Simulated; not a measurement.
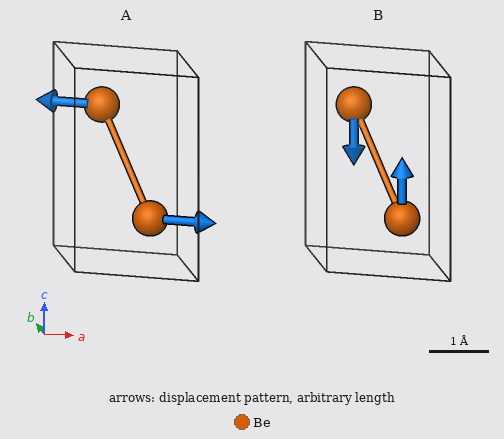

Modes of a crystal of Be (a generated structure), space group P6₃/mmc (No. 194), at the zone centre (one member of each degenerate set). Displacements are drawn as blue arrows; their common scale and sign are arbitrary. The picture is a ball-and-stick view of the cell of the calculation, seen from a free direction.

Level of theory: DFT PBE, scalar-relativistic, plane waves, PAW.

The frequencies depend somewhat on the k-mesh and the smearing.

Q: Which are infrared-active and which Raman-active?

A: A is E₂g, Raman-active by symmetry (467 cm⁻¹). B is B₁g, silent by symmetry (neither infrared- nor Raman-active) (690 cm⁻¹). The crystal has a centre of inversion, so no mode is both. In a metal the free carriers screen the infrared response.

Run time: the PBE phonon run behind this took 83 s of wall time on one thread of Intel Xeon at 2.5 GHz (Skylake/Cascade Lake), with a peak memory of 0.95 GiB. The host was shared with other jobs. The program was a development build.
